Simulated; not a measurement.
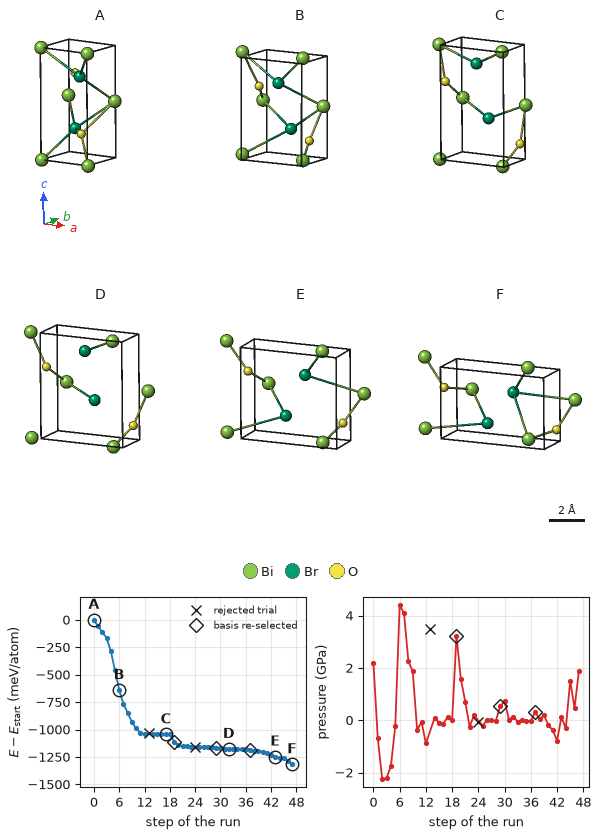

Frames of a relaxation of a crystal of BiBrO (built on the LiBC-194 type type), marked on the history of the run. Style: ball-and-stick. Shown: the cell of the calculation, slightly off an axis.

Case: shaken.

Level of theory: DFT, PBEsol, plane waves, PAW.

Input
```yaml
crystal:
  lattice:
    - [4.4430485419, 0.0450506892, 0.050787288]
    - [-2.182509224, 3.7055013248, -0.0360540481]
    - [0.0753792403, -0.0182700515, 6.6081041223]
  atoms:
    - { symbol: Bi, position: [0.007040406, 0.0152673377, -0.0026096157] }
    - { symbol: Bi, position: [-0.0036071992, -0.0140494133, 0.5035363254] }
    - { symbol: Br, position: [0.3384625681, 0.6573964432, 0.2509439946] }
    - { symbol: Br, position: [0.6550844215, 0.311995, 0.7529121464] }
    - { symbol: O, position: [0.3381842185, 0.6681164905, 0.7449883675] }
    - { symbol: O, position: [0.6699362599, 0.3287460663, 0.2424553545] }
kpoints:
  mp_grid: { grid: [6, 6, 4] }
hamiltonian:
  xc: pbesol
scf:
  occupations: { method: fermi_dirac, width: 0.05 }
relax:
  f_tol: 0.01
  cell: {}
  max_steps: 120
```

Command:
```bash
dft run input.yaml --threads 2 --pin off --max-ram 2211MiB --backend cpu --events-out ev --progress --plain --runs-dir out
```

Question: Describe the path.

Answer: The run was cut off at its time limit before the relaxation converged, so the last structure is only a point on the way. Over 42 accepted moves (47 points after the start) the energy falls by 1317 meV per atom. The largest force component goes from 0.4 to 0.92 eV/Å. The pressure goes from 2.18 to 1.89 GPa. The line search rejected the trial steps at points 13, 24 of the run, counted from 0. At 3 points the geometry stayed and the basis and grid were re-selected for the new cell (energy shift of 66.0 meV per atom at most each time). The largest move relative to the cell is that of O5, 2.47 Å roughly along [−1 −1 0]. By element the largest moves are O 2.47 Å, Bi 1.60 Å, Br 0.45 Å. The drawn cell changes as follows: a 4.444 → 7.994 Å (+79.9 %), b 4.301 → 3.946 Å (−8.3 %), c 6.609 → 4.207 Å (−36.3 %), α 90.9° → 90.0°, β 88.7° → 90.1°, γ 119.9° → 117.5°; the volume changes by +7.6 %. Among the contacts that change: Bi1–Br4 2.953 → 6.241 Å, Bi2–Br3 3.058 → 6.212 Å, Br4–O5 2.400 → 5.077 Å, Br3–O6 2.504 → 5.064 Å. New near contacts form: Bi2–O5 (3.00 → 2.32 Å), Bi2–O5 (3.00 → 2.33 Å). Near contacts open: Bi1–Br3 (3.13 → 5.39 Å), Bi1–Br4 (2.95 → 6.24 Å), Bi2–Br3 (3.06 → 6.21 Å), Bi2–Br4 (2.99 → 5.38 Å). Bond angles that change, for instance: Br3–Bi2–Br3 91.1° → 83.3°, Bi2–Br3–Bi2 91.1° → 83.3°, Br4–Bi1–Br4 90.6° → 83.9°. The space group stays P1 (No. 1). The run took 25 min on 2 threads of AMD EPYC (Zen 3), on a shared host, peak memory 0.63 GiB. Energy changes below include the shifts from bases selected anew. From step 0 to 6: O5 moves most (1.23 Å), volume +7.5 %, energy −641 meV per atom. From step 6 to 17: Br atoms move most (0.75 Å), volume +5.4 %, energy −404 meV per atom. From step 17 to 32: Bi atoms move most (0.39 Å), volume +10.9 %, energy −132 meV per atom. From step 32 to 43: Br atoms move most (1.07 Å), volume −0.2 %, energy −69.2 meV per atom. From step 43 to 47: Bi and O atoms move most (0.31 Å), volume −14.2 %, energy −70.6 meV per atom.

```csv
step,"E − E(0), meV/atom","largest force component, eV/Å","pressure, GPa","volume, Å³/atom",note
0,0.00,0.4045,2.18,18.238,
1,-60.24,0.6908,-0.69,18.769,
2,-112.10,1.0960,-2.24,19.250,
3,-164.37,1.7715,-2.21,19.615,
4,-284.28,2.1779,-1.76,19.832,
5,-459.60,1.9431,-0.22,19.807,
6,-640.92,1.5932,4.39,19.614,
7,-765.77,1.5272,4.09,19.913,
8,-847.52,0.6565,2.25,20.371,
9,-930.71,0.6528,1.86,20.642,
10,-989.95,0.4139,-0.37,20.987,
12,-1039.67,0.1148,-0.88,21.079,
14,-1044.66,0.0418,0.09,20.738,
16,-1044.92,0.0377,-0.13,20.716,
18,-1045.00,0.0012,0.00,20.696,
20,-1139.36,0.0664,1.57,21.241,
22,-1154.21,0.0565,-0.25,21.839,
24,-1155.31,0.0577,-0.08,22.006,rejected
26,-1155.77,0.0314,0.02,22.039,
28,-1155.89,0.0058,-0.03,22.043,
29,-1166.47,0.0056,0.54,22.043,"same geometry, new basis"
31,-1174.63,0.1349,0.02,22.789,
33,-1177.32,0.1887,-0.05,23.078,
35,-1179.12,0.0222,-0.03,22.972,
37,-1187.55,0.0036,0.31,22.987,"same geometry, new basis"
39,-1194.20,0.0929,0.19,23.475,
41,-1213.52,0.1935,-0.38,23.965,
43,-1246.71,0.2997,0.12,22.878,
45,-1261.34,0.7142,1.50,21.266,
47,-1317.33,0.9238,1.89,19.620,
```
